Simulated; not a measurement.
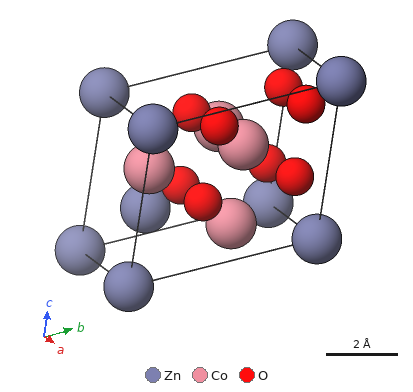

The image is a spheres-only drawing of a crystal, viewed slightly off an axis. The lines enclose the simulation cell; boundary atoms appear with their images.

```xyz
14
Lattice="0.0000 4.1256 4.1256 4.1256 0.0000 4.1256 4.1256 4.1256 0.0000" Properties=species:S:1:pos:R:3 pbc="T T T"
Zn    0.0000    0.0000    0.0000
Zn    2.0628    2.0628    2.0628
Co    5.1570    5.1570    5.1570
Co    5.1570    3.0942    3.0942
Co    3.0942    3.0942    5.1570
Co    3.0942    5.1570    3.0942
O     3.1767    3.1767    3.1767
O     7.1373    5.2395    5.2395
O     5.0745    5.0745    3.1767
O     5.2395    7.1373    5.2395
O     3.1767    5.0745    5.0745
O     7.1373    7.1373    7.1373
O     5.0745    3.1767    5.0745
O     5.2395    5.2395    7.1373
```

Electronic-structure method: unnamed code, DFT, PAW plane waves, r2SCAN. Parameters: wavefunction cutoff 500 eV, k-points on a 6×6×6 grid, Fermi-Dirac smearing of 0.1 eV, no spin polarisation (a spin-restricted run, not always the ground state). The pressure of the cell is -16 GPa.

Question: What does a Bader analysis give?

Answer: Zn +1.37 e; Co +1.46 e; O -1.07 e.

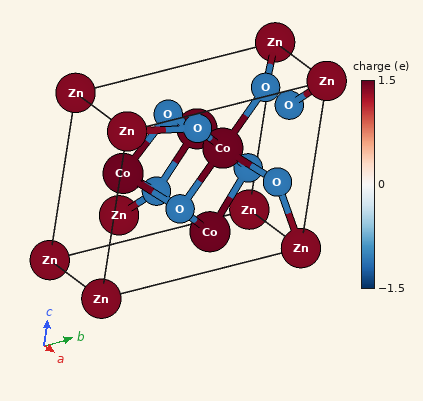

The atoms coloured by those charges.

The model is a generated cell, made by putting these elements into a known structure type (the compound may or may not exist in this form); its atoms and cell weren't optimised. A calculation with the program used it as input.

At this level of theory the cell isn't at rest (stretched, at -16 GPa and force components up to 1.1 eV/Å), so its distances can differ from those at equilibrium, the more so the softer the solid.

Cost: the run behind this (14 atoms in its input) took 4.1 min of wall time on one thread (processor not recorded). The program was a development build.
